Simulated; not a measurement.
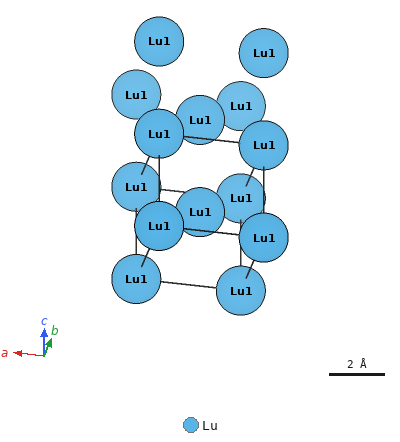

Figure 1. The input geometry of run A (spheres-only view of the cell 2 times as large as that of the calculation, set on its symmetry axes, repeated 1 × 1 × 2, seen at an oblique angle; atoms are numbered from 1 in the order of the input).

# Two runs on Lu

System: Lu (Im-3m, 1 atom in the cell).
Method of run A: DFT PBE, scalar-relativistic, plane waves, PAW, no spin polarisation.

The structure was made by a generator; it need not be a known phase. Text and figures count atoms from 1; the logs count them from 0 in places.

Input file, run A:
```yaml
crystal:
  lattice:
    - [-1.9478264935, 1.9478264935, 1.9478264935]
    - [1.9478264935, -1.9478264935, 1.9478264935]
    - [1.9478264935, 1.9478264935, -1.9478264935]
  atoms:
    - { symbol: Lu, position: [0.0, 0.0, 0.0] }
basis:
  ecutwfc: 600
  ecutrho_ratio: 5
kpoints:
  mp_grid: { grid: [8, 8, 8] }
hamiltonian:
  xc: pbe
scf:
  occupations: { method: gaussian, width: 0.05 }
output:
  forces: true
  stress: true
  eigenvalues: true
```

Hardware: 4 threads of an Arm (aarch64) CPU, shared host.

Output, shortened to warnings, some set-up lines, iterations and results (run A):
```
Basis set: ecut = 600 eV, 959 PW (Γ), exchange–correlation on 64×64×64 points (8 copies of the dense FFT grid, shifted against one another)
Symmetry: 48 space group operations
k-points: 29 of 512
Initial density: superposition of atomic densities (neutral atoms: chi_scale 0, normalization atom), corrected by the library's trained network
[...]
SCF iter   1: F=—  HF=-14732.289417 eV  |F-HF|=—  |Δ(HF+E_count)|=         —  Δρ=1.20e-3  dr2=2.22e-4  ethr=1.77e-3  ⟨swp⟩=5.0  Hψ=2742  notcnv=0
SCF iter   2: F=—  HF=-14732.287501 eV  |F-HF|=—  |Δ(HF+E_count)|=   1.92e-3  Δρ=5.75e-4  dr2=5.40e-5  ethr=8.89e-7  ⟨swp⟩=3.6  Hψ=1537  notcnv=0
SCF iter   3: F=—  HF=-14732.287390 eV  |F-HF|=—  |Δ(HF+E_count)|=   1.12e-4  Δρ=4.45e-4  dr2=3.10e-5  ethr=2.16e-7  ⟨swp⟩=3.4  Hψ=1146  notcnv=0  defer=1
SCF iter   4: F=—  HF=-14732.287360 eV  |F-HF|=—  |Δ(HF+E_count)|=   2.97e-5  Δρ=1.79e-4  dr2=4.91e-6  ethr=1.24e-7  ⟨swp⟩=2.6  Hψ=805  notcnv=0  defer=1
SCF iter   5: F=—  HF=-14732.287356 eV  |F-HF|=—  |Δ(HF+E_count)|=   4.15e-6  Δρ=1.48e-5  dr2=2.47e-8  ethr=1.97e-8  ⟨swp⟩=2.0  Hψ=845  notcnv=0  defer=1
SCF iter   6: F=-14732.287355 eV  HF=-14732.287355 eV  |F-HF|=3.95e-8  |Δ(HF+E_count)|=   3.04e-7  Δρ=4.21e-6  dr2=8.05e-10  ethr=9.88e-11  ⟨swp⟩=9.4  Hψ=3096  notcnv=0
SCF 1 converged in 6 iterations: F = -14732.287355 eV  dr2 = 8.05e-10
SCF converged after 6 iterations
Free energy (F): -14732.287355 eV
Harris-Foulkes:  -14732.287355 eV  (|F-HF|=3.95e-8)
Internal energy: -14732.284844 eV  (E = F + TS)
E sigma→0 (E₀):  -14732.286099 eV
Entropy (-TS):   -0.002512 eV (-2.512 meV/atom)
Fermi energy:    13.638549 eV
--- Per-component energies (eV) ---
  E_band       = -11.262137
  E_kinetic    = 417.274340
  E_local      = -6761.428889  (includes V_loc(G=0)·N_el)
  E_nonlocal   = 576.806986
  E_hartree    = 2830.664047
  E_xc         = -217.522961
  E_vxc        = -257.389695  (∫ρ·V_xc dr)
  E_paw        = -7374.380715  (= ΣΔE_a)
  E_vpaw       = 352.147246  (= ΣTr[D̂ρ^β])
  E_aug_tail   = 0.000007  (compensation charges beyond the density's cutoff)
  E_ewald      = -4203.697658
  E_smearing   = -0.002512  (= −TS)
  E_closure    = 0.000000  (closes the sum)
  Σ components = -14732.287355   (vs F -14732.287355, Δ=0.00e0)
--- Forces (eV/Å), atoms counted from 1 ---
  atom   1  Lu     0.00000000    -0.00000000     0.00000000
  max |Σ_I F_I| component: 8.63e-32 eV/Å
--- Stress (GPa, compression-positive) ---
       -0.130043      -0.000000       0.000000
        0.000000      -0.130043       0.000000
       -0.000000      -0.000000      -0.130043
  P = ⅓ Tr σ = -0.1300 GPa (-1.300 kbar)
```

The input of run B differs as follows (lines with − go, lines with + come):
```diff
-  xc: pbe
+  xc: hse06
```

Predict how the results change.

The total energies belong to different methods, so their difference says nothing on which is more stable or more accurate. The pressure goes from −0.13 to 2.57 GPa. The functional changes from PBE to HSE06. The SCF takes 21 iterations against 6.

Output, shortened to warnings, some set-up lines, iterations and results (run B):
```
Warning: output.stress: scf.convergence.dr2_threshold = 1e-7 eV (the SCF's general default) is looser than the 1e-10 eV advised for a printed stress (1e-10 eV for each atom of the cell: 1). What an SCF threshold leaves in a stress goes as its square root, and in the free energy as the threshold itself, and one threshold admits the most on a small cell: of the crystals measured, under no hybrid …
Warning: output.stress: scf.exx.energy_threshold = 1e-6 eV is looser than the 1e-8 eV advised for a stress under a hybrid functional (1e-8 eV for each atom of the cell: 1). Every SCF of the exchange loop can meet its threshold on dr2 while the loop round them stops early: no threshold on dr2 bounds what that leaves in the stress. Set scf.exx.energy_threshold to 1e-8 eV or tighter. The threshold …
Basis set: ecut = 600 eV, 959 PW (Γ), exchange–correlation on 64×64×64 points (8 copies of the dense FFT grid, shifted against one another)
Symmetry: 48 space group operations
k-points: 29 of 512
Initial density: superposition of atomic densities (neutral atoms: chi_scale 0, normalization atom), corrected by the library's trained network
[...]
SCF iter   1: F=—  HF=-14732.289331 eV  |F-HF|=—  |Δ(HF+E_count)|=         —  Δρ=1.99e-3  dr2=5.87e-4  ethr=1.77e-3  ⟨swp⟩=5.7  Hψ=1862  notcnv=0
SCF iter   2: F=—  HF=-14732.289187 eV  |F-HF|=—  |Δ(HF+E_count)|=   1.44e-4  Δρ=1.28e-3  dr2=4.24e-4  ethr=2.35e-6  ⟨swp⟩=5.0  Hψ=1640  notcnv=0
SCF iter   3: F=—  HF=-14732.288715 eV  |F-HF|=—  |Δ(HF+E_count)|=   4.72e-4  Δρ=4.65e-4  dr2=3.69e-5  ethr=1.48e-7  ⟨swp⟩=2.0  Hψ=2284  notcnv=0
SCF iter   4: F=—  HF=-14732.288669 eV  |F-HF|=—  |Δ(HF+E_count)|=   4.65e-5  Δρ=5.60e-5  dr2=4.34e-7  ethr=1.48e-7  ⟨swp⟩=3.0  Hψ=939  notcnv=0
SCF iter   5: F=—  HF=-14732.288669 eV  |F-HF|=—  |Δ(HF+E_count)|=   1.73e-7  Δρ=1.67e-5  dr2=3.04e-8  ethr=1.74e-9  ⟨swp⟩=4.0  Hψ=1505  notcnv=0
[... 15 lines ...]
SCF iter   4: F=-14732.022832 eV  HF=-14732.022832 eV  |F-HF|=3.34e-9  |Δ(HF+E_count)|=   2.49e-9  Δρ=3.47e-6  dr2=4.18e-9  ethr=1.11e-10  ⟨swp⟩=3.4  Hψ=1318  notcnv=0
SCF 3 converged in 4 iterations: F = -14732.022832 eV  dr2 = 4.18e-9
SCF iter   1: F=—  HF=-14732.022832 eV  |F-HF|=—  |Δ(HF+E_count)|=         —  Δρ=7.26e-6  dr2=1.47e-8  ethr=4.72e-9  ⟨swp⟩=3.5  Hψ=1046  notcnv=0
SCF iter   2: F=-14732.022832 eV  HF=-14732.022832 eV  |F-HF|=3.70e-9  |Δ(HF+E_count)|=   1.24e-8  Δρ=6.38e-6  dr2=1.04e-8  ethr=4.91e-11  ⟨swp⟩=4.1  Hψ=1332  notcnv=0
SCF 4 converged in 2 iterations: F = -14732.022832 eV  dr2 = 1.04e-8
  Residual-converged pass: ⟨swp⟩=3.5  Hψ=996  notcnv=0  max |occ|·‖R‖ = 2.4e-6 eV (tolerance 2.4e-6 eV)  dr2=1.03e-8  dr2_onsite=6.16e-10  max |Δocc| = 1.6e-12
hybrid outer 3: dexx = +1.361e-8 eV, tail = 2.25e-8 eV, Δε = 2.51e-4 eV (about 1.23e-4 eV left of the loop's levels), ΔF = 4.85e-29 eV/Å (tail inf)
hybrid SCF converged: 3 outer / 14 inner (+7 warm-up), last move |dexx| = 1.36e-8 eV, tail = 2.25e-8 eV
Stability not checked: this state was not tested for a lower state beside it, because the functional holds exact exchange (a hybrid, or Hartree-Fock), whose exchange loop this test does not read (fock_operator; see scf.lower_state_search)
Free energy (F): -14732.022832 eV
Frozen-core exchange: fock
Harris-Foulkes:  -14732.022832 eV  (|F-HF|=3.70e-9)
Internal energy: -14732.019572 eV  (E = F + TS)
E sigma→0 (E₀):  -14732.021202 eV
Entropy (-TS):   -0.003260 eV (-3.260 meV/atom)
Fermi energy:    13.705334 eV
--- Per-component energies (eV) ---
  E_band       = -71.521607
  E_kinetic    = 413.301898
  E_local      = -6760.833637  (includes V_loc(G=0)·N_el)
  E_nonlocal   = 565.629402
  E_hartree    = 2832.698198
  E_xc         = -172.453379
  E_vxc        = -202.481298  (∫ρ·V_xc dr)
  E_exx        = -105.776646  (= α·E_x^exact, valence–valence)
  E_paw        = -7302.569208  (= ΣΔE_a)
  E_vpaw       = 459.017354  (= ΣTr[D̂ρ^β])
  E_aug_tail   = 0.000007  (compensation charges beyond the density's cutoff)
  E_ewald      = -4203.697658
  E_core_change = 1.681452  (= ΣΔE_core)
  E_smearing   = -0.003260  (= −TS)
  E_closure    = -0.000000  (closes the sum)
  Σ components = -14732.022832   (vs F -14732.022832, Δ=1.82e-12)
--- Forces (eV/Å), atoms counted from 1 ---
  atom   1  Lu     0.00000000    -0.00000000    -0.00000000
  max |Σ_I F_I| component: 5.47e-29 eV/Å
--- Stress (GPa, compression-positive) ---
        2.571223      -0.000000       0.000000
        0.000000       2.571223       0.000000
       -0.000000       0.000000       2.571223
  P = ⅓ Tr σ = 2.5712 GPa (25.712 kbar)
```

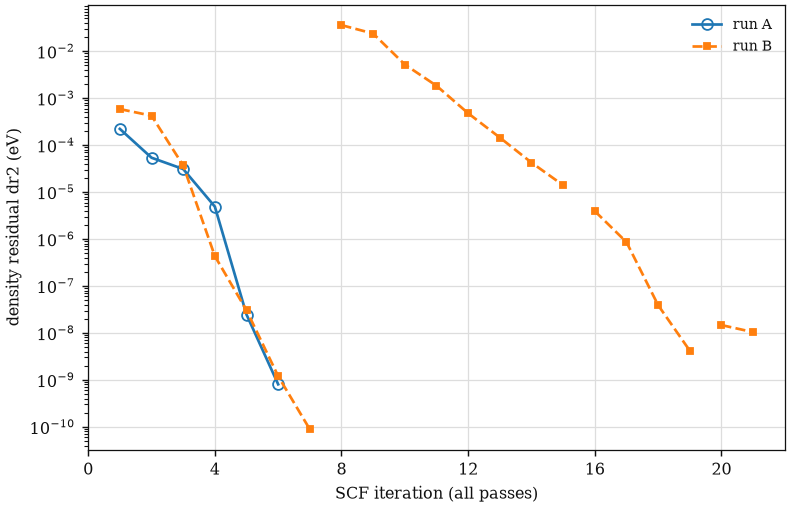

Figure 2. Convergence of the two runs: density residual dr2 against the SCF iteration. A break in a curve parts two SCF passes. Run A takes 6 iterations in all, and run B takes 21.

The two runs side by side:

```tsv
quantity	run A	run B
outcome	converged	converged
free energy per atom (eV)	−14732.2874	−14732.0228
energy per atom, smearing taken to zero (eV)	−14732.2861	−14732.0212
gap on the mesh (eV)	0.00	0.00
pressure (GPa)	−0.13	2.57
largest force (eV/Å)	0.000	0.000
SCF iterations	6	21
irreducible k-points	29	29
plane waves at Γ	959	959
wall time (shared host)	0.55 s	27 s
```

For run B: Warnings: the exchange loop's threshold is looser than advised for the stress; the SCF threshold is looser than advised for the printed stress.
